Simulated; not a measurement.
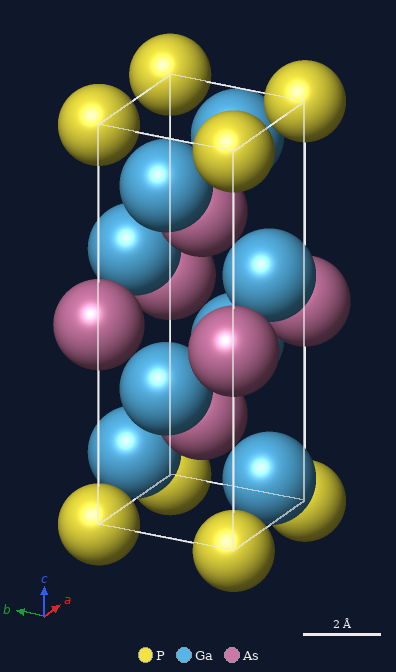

The figure gives a space-filling picture of the atoms, viewed from a general direction. Thin lines show the conventional unit cell, with boundary atoms drawn in all their periodic places.

Ga₄As₃P, space group P-4m2 (No. 115), a = 3.97 Å, b = 3.97 Å, c = 11.21 Å, α = 90.00°, β = 90.00°, γ = 90.00°.

Setup: difference of finished runs, DFT, PBE0, plane waves, PAW; a 420 eV plane-wave basis.

How large a gap does the method give, if there is one?

A semiconductor at this level, with a gap of 2.29 eV.

It derives from a structure type filled with these elements by a generator (whether the compound takes this form wasn't checked). Earlier steps of the study, as a rule a relaxation of our own, may have changed the cell and positions, so they can lie some per cent off the listed ones. A calculation with the program used it as input.
